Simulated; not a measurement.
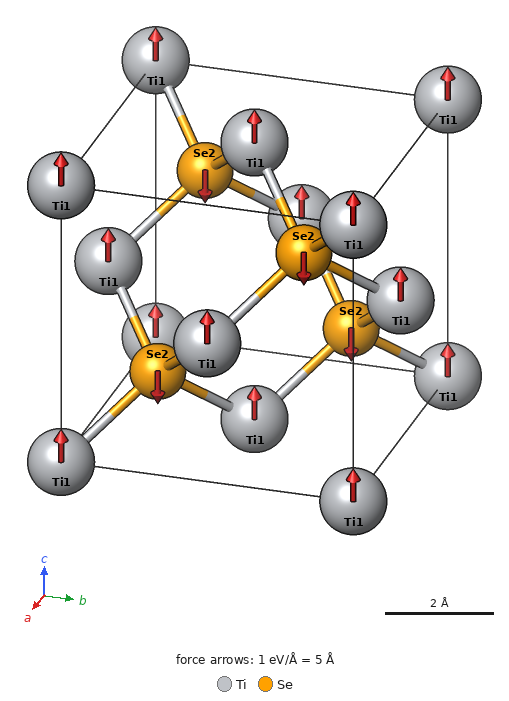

A changed version of crystalline TiSe (built on the zincblende type), with the computed forces as red arrows. Besides, the cell is strained by +0.5 % along [1 −1 0], −0.5 % along [1 1 0], none along the third axis (volume 0.0 %). Style: ball-and-stick. Shown: the conventional cell (4 times the calculation's cell), from a free direction. Lengths and directions refer to the drawn axes.

Theory: DFT PBEsol, scalar-relativistic, plane waves, PAW. Set-up: plane-wave cutoff 420 eV; k-point mesh 10 × 10 × 10; occupations gaussian; smearing width 0.05 eV; collinear spin.

How do the forces relate to the distortion?

Answer. The atoms keep their fractional coordinates. No relaxation follows. The energy changes by less than 1 meV per atom. The pressure goes from 0.0 to 0.0 GPa. The principal stresses (compression positive) are 0.6 GPa along [1 1 0], −0.6 GPa along [1 −1 0], none along the third axis. The largest forces, 0.14 eV/Å, act on Ti1 and Se2; on Ti1 it points along +c. The absolute magnetisation stays at 1.02 μB per cell. Both are metals. Some distances before and after: Se–Ti 2.469 → 2.460 to 2.477 Å. The space group (tolerance 0.01 Å) goes from F-43m (No. 216) to Imm2 (No. 44).

Wall-clock times with 2 atoms in the input: PBEsol single point, 21 s; PBEsol elastic-constant run, 1.8 min. They ran on 4 threads (processor not recorded). Each time covers all that its run computed. The program was a development build.
